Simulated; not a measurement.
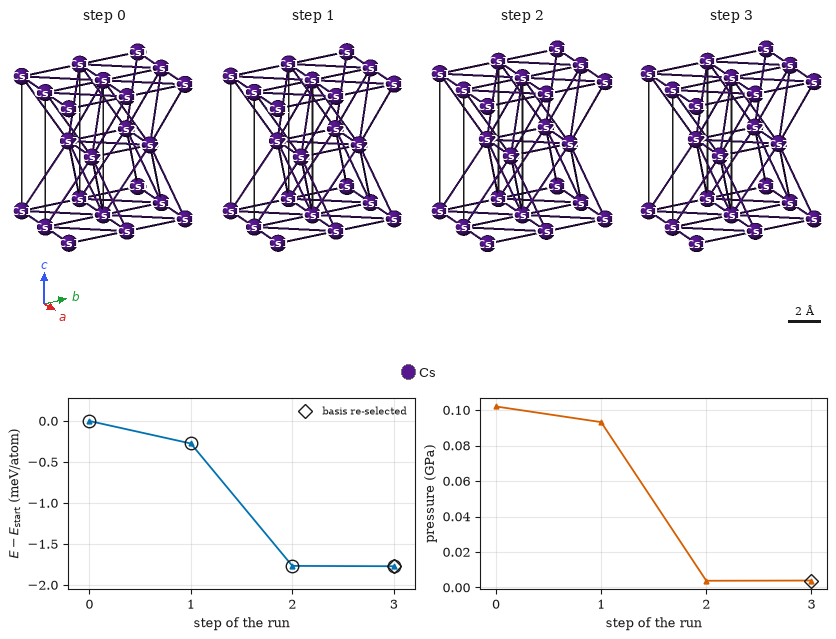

Frames of a relaxation of solid Cs (a generated structure, set up in P6_3/mmc), marked on the history of the run. The picture is a ball-and-stick view of the cell of the calculation, repeated 2 × 2 × 1 with one cell outlined, seen slightly off an axis.

Computed with DFT PBE, scalar-relativistic, plane waves, PAW. Settings: plane-wave cutoff 420 eV; k-point mesh 9 × 9 × 6; occupations gaussian; smearing width 0.1 eV; no spin polarisation; cell and atoms relaxed; force threshold 0.005 eV/Å; at most 80 steps.

Question: Describe the path.

Answer: After 2 accepted moves (3 points after the start) the energy has fallen by 1.8 meV per atom. All forces vanish by symmetry, so only the cell relaxes. The pressure goes from 0.10 to 0.00 GPa. The SCF was repeated once at an unchanged geometry on a basis and grid sized afresh for the cell, which shifted the energy by less than 0.05 meV per atom at most. The atoms keep their places relative to the cell (all moves are under 0.005 Å). The drawn cell changes as follows: a = b 5.405 → 5.476 Å (+1.3 %), c 8.826 → 9.008 Å (+2.1 %); the volume changes by +4.8 %. Some distances before and after: Cs1–Cs2 5.405 → 5.503 Å, Cs1–Cs1 5.405 → 5.476 Å. The space group stays P6_3/mmc (No. 194). Energy changes below include the shifts from bases selected anew. From step 0 to 1: volume +0.4 %, energy −0.3 meV per atom. From step 1 to 2: volume +4.3 %, energy −1.5 meV per atom. From step 2 to 3: energy 0.0 meV per atom.

```tsv
step	E − E(0), meV/atom	pressure, GPa	volume, Å³/atom	note
0	0.00	0.10	111.659	
1	-0.27	0.09	112.095	
2	-1.77	0.00	116.963	
3	-1.77	0.00	116.963	same geometry, new basis
```

Time and hardware: the PBE cell relaxation behind this (2 atoms in its input) took 15 s of wall time on one thread of AMD EPYC 9R45 (Zen 5), with a peak memory of 0.57 GiB. The command was `dft run input.yaml --threads 1 --pin off --max-ram 2560MiB --backend cpu --events-out ev --progress --plain --runs-dir out`. The host was shared, so the time is rough. The program was a development build.
